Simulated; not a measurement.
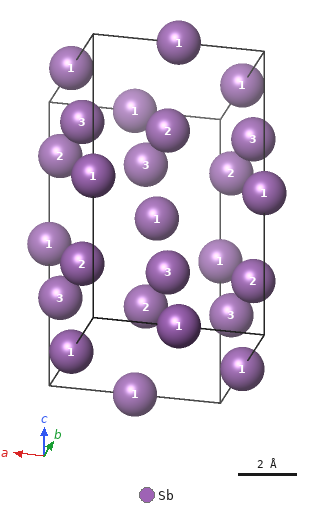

Crystalline Sb (a generated structure, set up in Fmmm), before the relaxation. Style: spheres-only. Shown: the conventional cell (4 times the calculation's cell), from a free direction. Lengths and directions refer to the drawn axes.

These are results of DFT PBE, scalar-relativistic, plane waves, PAW, not measurements.

Input file:
```yaml
crystal:
  lattice:
    - [0.0, 3.0669162059, 5.3492185339]
    - [3.0552928527, 0.0, 5.3492185339]
    - [3.0552928527, 3.0669162059, 0.0]
  atoms:
    - { symbol: Sb, position: [0.5, 0.5, 0.5] }
    - { symbol: Sb, position: [0.0, 0.5, 0.5] }
    - { symbol: Sb, position: [0.5, 0.0, 0.0] }
basis:
  ecutwfc: 420
kpoints:
  mp_grid: { grid: [12, 12, 12] }
hamiltonian:
  xc: pbe
scf:
  occupations: { method: gaussian, width: 0.1 }
output:
  forces: true
  stress: true
  eigenvalues: true
  write_density: true
  write_potential: true
  elf: true
  volumetric_format: npy
relax:
  adjacent_minimum: "off"
  f_tol: 0.01
  max_steps: 80
  cell: { stress_tol: 0.05 }
```

Launched with:
```bash
dft run input.yaml --threads 1 --pin off --max-ram 2560MiB --backend cpu --events-out ev --progress --plain --runs-dir out
```

> Where does the relaxation end?

The atoms keep their places relative to the cell (all moves are under 0.005 Å). Cell: a 6.111 → 6.172 Å (+1.0 %), b 6.134 → 6.132 Å (0.0 %), c 10.698 → 10.658 Å (−0.4 %). Volume +0.6 %. Among the contacts that change: Sb2–Sb3 3.055 → 3.086 Å, Sb1–Sb2 3.083 → 3.074 Å. The space group stays Fmmm (No. 69). After 3 accepted moves (4 points after the start) the energy has fallen by 0.6 meV per atom. All forces vanish by symmetry, so only the cell relaxes. The pressure goes from 0.17 to 0.00 GPa. At 1 point the geometry stayed and the basis and grid were re-selected for the new cell (energy shift of less than 0.05 meV per atom at most each time).

History of the run:

| step | E − E(0), meV/atom | pressure, GPa | volume, Å³/atom | note |
| --- | --- | --- | --- | --- |
| 0 | 0.00 | 0.17 | 33.416 |  |
| 1 | -0.50 | -0.10 | 33.667 |  |
| 2 | -0.58 | 0.02 | 33.597 |  |
| 3 | -0.59 | 0.00 | 33.614 |  |
| 4 | -0.62 | 0.00 | 33.614 | same geometry, new basis |

Final geometry:

```
CELL_PARAMETERS angstrom
0.00000 3.06613 5.32891
3.08591 0.00000 5.32891
3.08591 3.06613 0.00000
ATOMIC_POSITIONS crystal
Sb 0.50000 0.50000 0.50000
Sb 0.00000 0.50000 0.50000
Sb 0.50000 0.00000 0.00000
```

After the run, drawn alike:

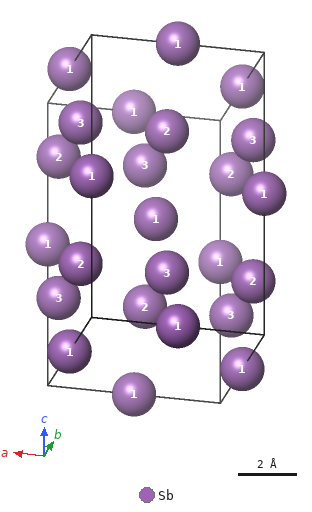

The PBE cell relaxation behind this (3 atoms in its input) needed 6.2 min (wall time) on one thread of Intel Xeon at 2.5 GHz (Skylake/Cascade Lake), with a peak memory of 0.83 GiB. The host was shared, so the time is rough. The program was a development build.
